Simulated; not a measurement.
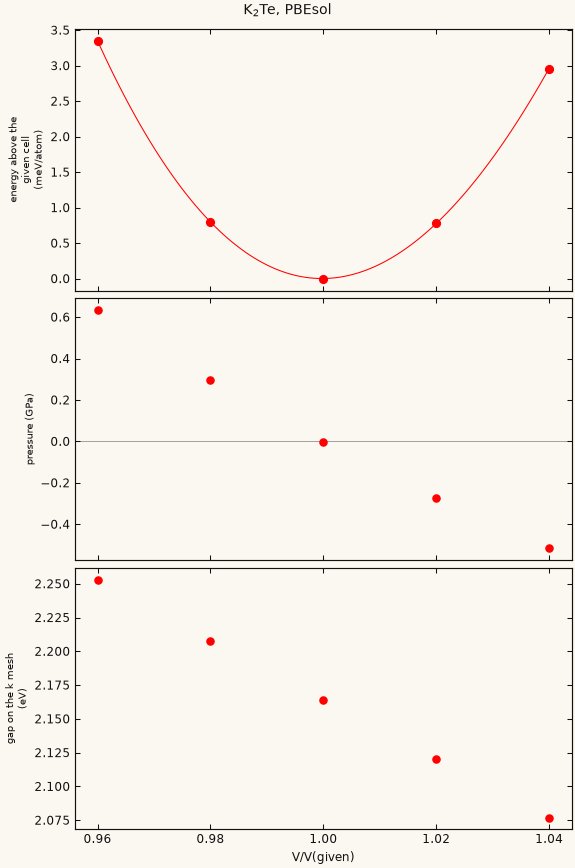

Plotted: energy above the given cell, pressure and gap on the k mesh against V/V(given) for K₂Te, space group Fm-3m (No. 225) (cell built by us, not taken from a database).

The given structure:
```xyz
3
Lattice="0.0000 4.0464 4.0464 4.0464 0.0000 4.0464 4.0464 4.0464 0.0000" Properties=species:S:1:pos:R:3 pbc="T T T"
K     2.0232    2.0232    2.0232
K     6.0696    6.0696    6.0696
Te    0.0000    0.0000    0.0000
```

Method: plane-wave density functional theory, PAW datasets, Gaussian smearing 0.05 eV: equation of state, the given cell scaled in volume with shape and atoms relaxed at each volume; third-order Birch-Murnaghan fit. Level: PBEsol, no spin polarisation.

- PAW set: soft_2
- wave cutoff: 420 eV
- k mesh: 8×8×8

V(given) is 44.17 Å³/atom.

**Give the fitted equation-of-state parameters.**

A third-order Birch–Murnaghan fit gives V0 = 44.16 Å³/atom, B0 = 14.3 GPa and B′ = 4.5.

**What does the pressure do across the range?**

It falls from 0.633 GPa at V/V(given) 0.96 to −0.515 GPa at 1.04, and changes sign near 1.00.

Run times: 5 of the runs behind this (PBEsol single point; inputs of 3 atoms) needed 2.2 to 11 s of wall time each (median 2.3 s), on 4 threads (processor not recorded). The program was a development build.
